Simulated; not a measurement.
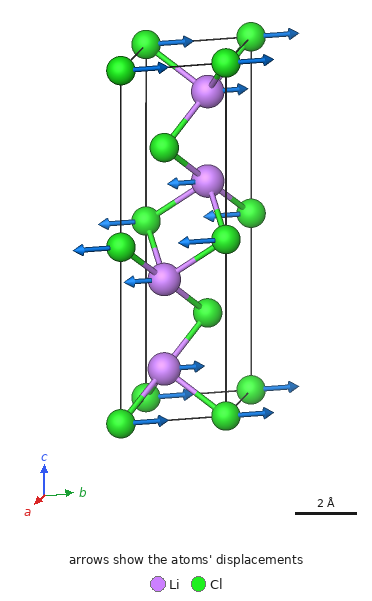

One vibrational mode of crystalline LiCl (a generated structure) at the zone centre. Displacements are drawn as blue arrows; their common scale and sign are arbitrary. Style: ball-and-stick. Shown: the cell of the calculation, slightly off an axis.

All numbers below come from DFT PBE, scalar-relativistic, plane waves, PAW.

Input
```yaml
crystal:
  lattice:
    - [3.6212689448, 0.0, 0.0]
    - [-1.8106344724, 3.1361109001, 0.0]
    - [0.0, 0.0, 12.0206808267]
  atoms:
    - { symbol: Li, position: [0.3333333333, 0.6666666667, 0.8767234304] }
    - { symbol: Li, position: [0.6666666667, 0.3333333333, 0.1232765696] }
    - { symbol: Li, position: [0.6666666667, 0.3333333333, 0.3767234304] }
    - { symbol: Li, position: [0.3333333333, 0.6666666667, 0.6232765696] }
    - { symbol: Cl, position: [0.6666666667, 0.3333333333, 0.75] }
    - { symbol: Cl, position: [0.0, 0.0, 0.0] }
    - { symbol: Cl, position: [0.3333333333, 0.6666666667, 0.25] }
    - { symbol: Cl, position: [0.0, 0.0, 0.5] }
basis:
  ecutwfc: 420
kpoints:
  mp_grid: { grid: [6, 6, 2] }
hamiltonian:
  xc: pbe
scf:
  occupations: { method: fixed }
output:
  eigenvalues: true
phonons:
  method: dfpt
  dielectric: true
  rigid_motions: translations
  eigenvectors: true
  qmesh: [2, 2, 1]
  temperatures: { t_max: 1000, t_step: 100 }
  qpath:
    path:
      - [[0.0, 0.0, 0.0], [0.5, 0.0, 0.0], [0.33333333, 0.33333333, 0.0], [0.0, 0.0, 0.0], [0.0, 0.0, 0.5], [0.5, 0.0, 0.5], [0.33333333, 0.33333333, 0.5], [0.0, 0.0, 0.5]]
      - [[0.5, 0.0, 0.5], [0.5, 0.0, 0.0]]
      - [[0.33333333, 0.33333333, 0.5], [0.33333333, 0.33333333, 0.0]]
    npoints: 8
```

Command:
```bash
dft run input.yaml --threads 1 --pin off --max-ram 2048MiB --backend cpu --events-out ev --progress --plain --runs-dir out
```

Frequencies are those without the non-analytic (LO–TO) term.

What mode is this, and where does it lie in the spectrum?

Answer. This is the E₂u mode (doubly degenerate; one member of the set is drawn) at 7.9 meV, the lowest optical level, silent by symmetry (neither infrared- nor Raman-active). The Cl (2c) atoms stay at rest; atoms of one kind move against one another, with no net shift of any sublattice; the kinetic energy is shared as Cl 82 %, Li 18 %.

Run time: the PBE phonon run behind this took 3.5 min of wall time on one thread of Intel Xeon Platinum 8259CL (Skylake/Cascade Lake), with a peak memory of 0.91 GiB. The host was shared, and the program was a development build.
